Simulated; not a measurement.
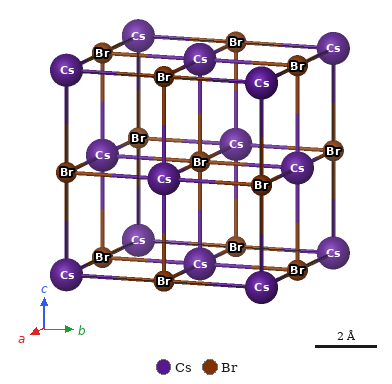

Ball-and-stick representation of a periodic structure, projected slightly off an axis. The wireframe shows the conventional unit cell. Cell: a = 6.92 Å, b = 6.92 Å, c = 6.92 Å, α = 90.00°, β = 90.00°, γ = 90.00°.

Note that this is a generated cell, made by putting these elements into a known structure type (the compound may or may not exist in this form), and that it hasn't been relaxed. It went into a calculation with the program.

**Characterise what is shown.**

Its composition is CsBr. The space group is Fm-3m (No. 225); the lattice is face-centred cubic. The prototype is rock salt (NaCl type). Cell content 4 Cs, 4 Br; Z = 4. Each Cs atom is coordinated by six Br in an octahedral arrangement at about 3.5 Å. Br sits among six Cs in an octahedral arrangement at about 3.5 Å. The bonds build a three-dimensional framework.

All computed values are from DFT, PAW plane waves, r2SCAN. Settings: an energy cutoff of 500 eV, k-points about 0.22 Å⁻¹ apart, Methfessel-Paxton smearing of 0.044 eV, no spin polarisation.

**Is the electronic structure metallic or gapped?**

An insulator at this level, with a gap of 5.31 eV on the k-mesh.

**How are the electrons shared out in a Bader analysis?**

Cs +0.82 e; Br -0.82 e.

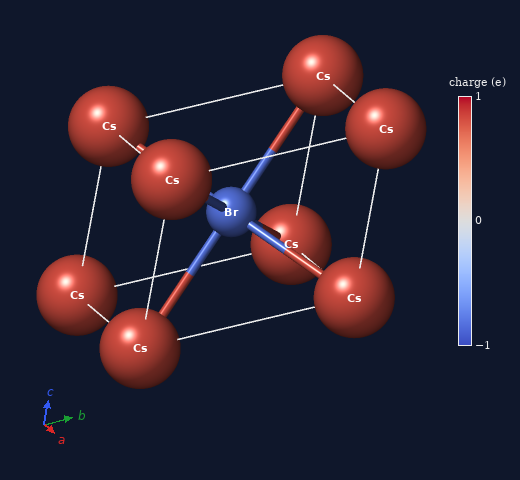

The atoms coloured by those charges. The run's cell of 2 atoms is drawn, so axes and origin can differ from the first picture.

**Is the structure relaxed at this level of theory?**

No. All forces vanish to within 0.01 eV/Å. The pressure is 3.2 GPa, so the cell would expand.

Timing: the run behind this (2 atoms in its input) took 12 s of wall time on one thread (processor not recorded). The program was a development build.
